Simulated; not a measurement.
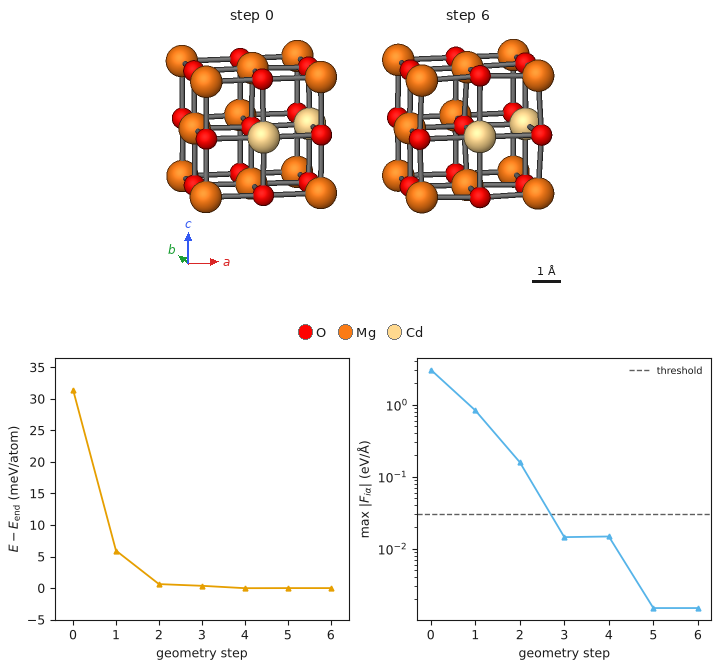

First and last geometry of a relaxation of solid O32Mg30Cd2 (a generated structure, set up in P1), with the history of the run. A ball-and-stick model of the atoms within 4.2 Å of the atom that moves most (axes of the cell of the calculation (origin shifted)), seen slightly off an axis.

Method: DFT, PBEsol, PAW, plane waves. (plane-wave cutoff 420 eV; k-point mesh 1 × 1 × 1; mesh shifted by (0.25, 0.25, 0.25); no spin polarisation; cell relaxed at fixed shape; force threshold 0.03 eV/Å; at most 80 steps)

Read the history and describe the run.

It converged. The energy falls by 31.5 meV per atom in 6 geometry steps. The largest force component goes from 3.1 to 0.0015 eV/Å. The pressure goes from 2.89 to 0.00 GPa. The atom that moves furthest relative to the cell is an O atom (0.17 Å roughly along [−1 1 0]). Largest moves by element: O 0.17 Å, Mg 0.09 Å, Cd 0.03 Å. The volume changes by +0.8 %, with a = b = c 8.486 → 8.509 Å (+0.3 %). Near-neighbour distances that change, for instance: Cd–O 2.076 → 2.237 Å, Cd–O 2.116 → 2.257 Å, Mg–O 2.156 → 2.023 Å, Cd–O 2.106 → 2.229 Å. Among the angles between lasting bonds that change: Mg–O–Mg 179.0° → 172.3°, Cd–O–Cd 89.7° → 83.9°, Mg–O–Mg 91.0° → 95.9°. The space group (tolerance 0.01 Å) goes from P1 (No. 1) to Cmmm (No. 65).

Cost: the run behind this (64 atoms in its input) took 60 s on 7 threads of Arm Neoverse V2. The command was `dft run in.yaml --threads 7 --pin off --max-ram 26600MiB --runs-dir r --events-out ev --progress --plain`. The host was shared, so the time is rough. The program was a development build.
